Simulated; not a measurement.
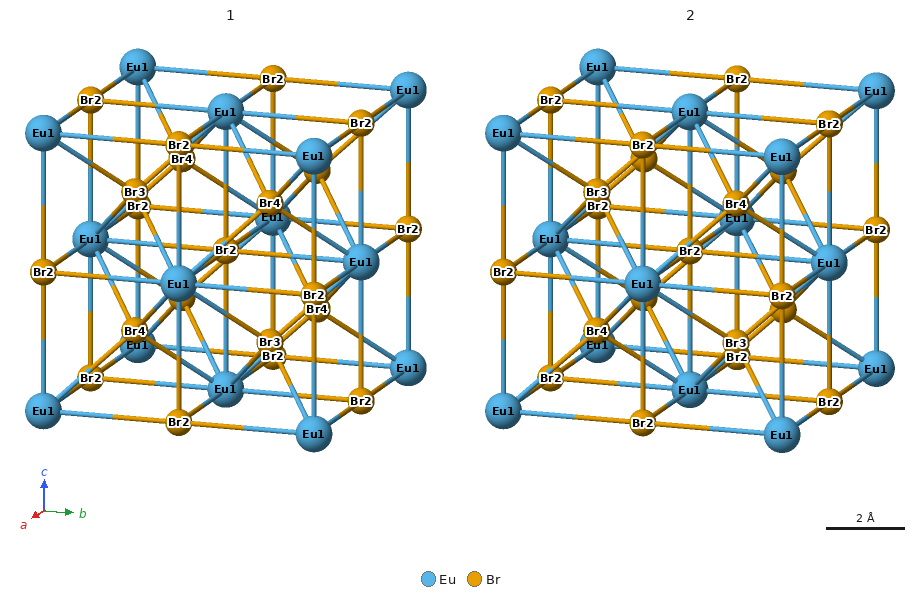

Two geometries of a crystal of EuBr3 (built on the BiF3 type): one is the relaxed structure, the other was perturbed away from it. The picture is a ball-and-stick view of the conventional cell (4 times the calculation's cell), seen slightly off an axis. Lengths and directions refer to the drawn axes.

Level of theory: DFT PBEsol, scalar-relativistic, plane waves, PAW. (plane-wave cutoff 420 eV; k-point mesh 8 × 8 × 8; occupations gaussian; smearing width 0.05 eV; collinear spin)

Q: Which is the distorted one, and what does the distortion cost?

A: Structure 2 is the perturbed one. The cell is strained by +3.0 % along b and none across it (volume +3.0 %), the atoms keeping their fractional coordinates. No relaxation follows. Among the bonded contacts that change: Br–Eu 3.718 → 3.718 to 3.830 Å, Br–Eu 3.220 → 3.253 Å. The space group (tolerance 0.01 Å) goes from Fm-3m (No. 225) to I4/mmm (No. 139). It costs 2.7 meV per atom. The pressure goes from 0.0 to −1.2 GPa. All forces vanish by symmetry. The absolute magnetisation per cell goes from 7.34 to 7.37 μB (net moment 6.00 and 6.00 μB).

Limits of the set-up: 4f states are treated without a Hubbard U.

Wall times with 4 atoms in the input: PBEsol single point, 19 s; PBEsol elastic-constant run, 2.3 min. They ran on 4 threads (processor not recorded). This isn't a like-for-like benchmark. The program was a development build.
